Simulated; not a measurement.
System: GdPd₃, space group Pm-3m (No. 221) (cell built by us, not taken from a database).

The given structure:
```cif
data_structure
_symmetry_space_group_name_H-M 'P 1'
_symmetry_Int_Tables_number 1
_cell_length_a 4.0657
_cell_length_b 4.0657
_cell_length_c 4.0657
_cell_angle_alpha 90.000
_cell_angle_beta 90.000
_cell_angle_gamma 90.000
_cell_volume 67.20
loop_
_atom_site_label
_atom_site_type_symbol
_atom_site_fract_x
_atom_site_fract_y
_atom_site_fract_z
_atom_site_occupancy
Gd1 Gd 0.00000 0.00000 0.00000 1
Pd1 Pd 0.00000 0.50000 0.50000 1
Pd2 Pd 0.50000 0.50000 0.00000 1
Pd3 Pd 0.50000 0.00000 0.50000 1
```

Input of one of the runs behind the figure:
```
crystal:
  lattice:
    - [4.0656805047, 0.0, 0.0]
    - [0.0, 4.0656805047, 0.0]
    - [0.0, 0.0, 4.0656805047]
  atoms:
    - { symbol: Gd, position: [0.0, 0.0, 0.0], spin: 7.71 }
    - { symbol: Pd, position: [0.0, 0.5, 0.5] }
    - { symbol: Pd, position: [0.5, 0.5, 0.0] }
    - { symbol: Pd, position: [0.5, 0.0, 0.5] }
basis:
  ecutwfc: 420
  ecutrho_ratio: 4
kpoints:
  mp_grid: { grid: [8, 8, 8] }
hamiltonian:
  xc: revpbe
  dispersion: d3bj
  hubbard:
    sites:
      - { species: Gd, l: f, u_eff: 6.0, starting_ns: start.occupation_matrices }
    ns_hold: { iters: 6 }
scf:
  occupations: { method: gaussian, width: 0.05 }
  lower_state_search: "off"
output:
  forces: true
  stress: true
  eigenvalues: true
  populations: true
  hubbard: { sites: [{ species: Gd, l: f }] }
magnetization:
  spin_polarized: true
```

Launched with:
```bash
dft run input.yaml --threads 4 --pin off --max-ram 6144MiB --backend cpu --events-out ev --progress --plain --runs-dir out
```

How it was computed, with an electronic-structure code: plane-wave density functional theory, PAW datasets, Gaussian smearing 0.05 eV: equation of state, the given zero-pressure cell scaled in volume with shape and atoms relaxed (as far as symmetry leaves them free). Level: revPBE with D3(BJ), collinear spin. Hubbard U_eff: Gd 6 eV. The state reached is ferromagnetic.

- exact exchange fraction: 0
- fraction rule: fixed
- exchange screening: 0 1/Å
- wave cutoff: 420 eV
- k mesh: 8×8×8

V(given) is 16.80 Å³/atom.

Predict the energy above the given cell and pressure against V/V(given). The V/V(given) takes the values 0.96, 0.98, 1.00, 1.02, 1.04.

The energy above the given cell is 12.73 meV/atom at V/V(given) 0.96 and 11.67 meV/atom at 1.04; the lowest computed point is at V/V(given) 1.00 (0.00 meV/atom). The pressure falls from 6.43 GPa at V/V(given) 0.96 to −5.22 GPa at 1.04, and changes sign near 1.00. The bulk modulus is 145 GPa. The bulk modulus pressure slope is 5.05. The gap on the k mesh is 0 eV.

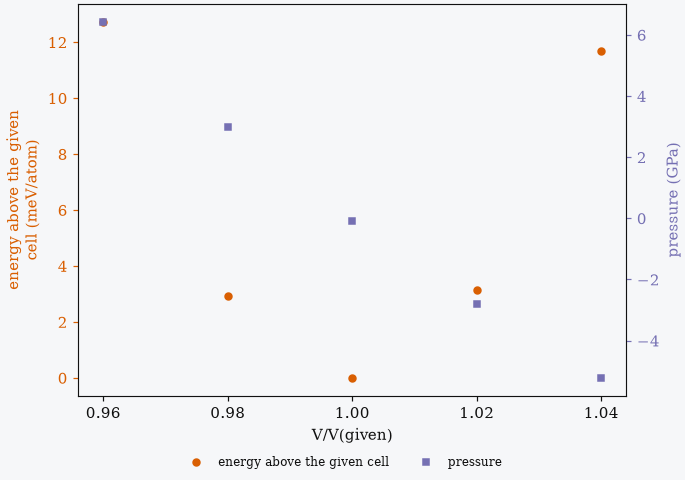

Limits of the calculation: filled bands differ between k-points; no spin-orbit coupling, which matters for these elements; state of the open shells carried from another run.

Run times: 5 of the runs behind this (inputs of 4 atoms) took 5.7 to 6.6 s of wall time each (median 6.2 s), on 4 threads of Arm Neoverse V2. The hosts were shared, so the times are rough. The program was a development build.
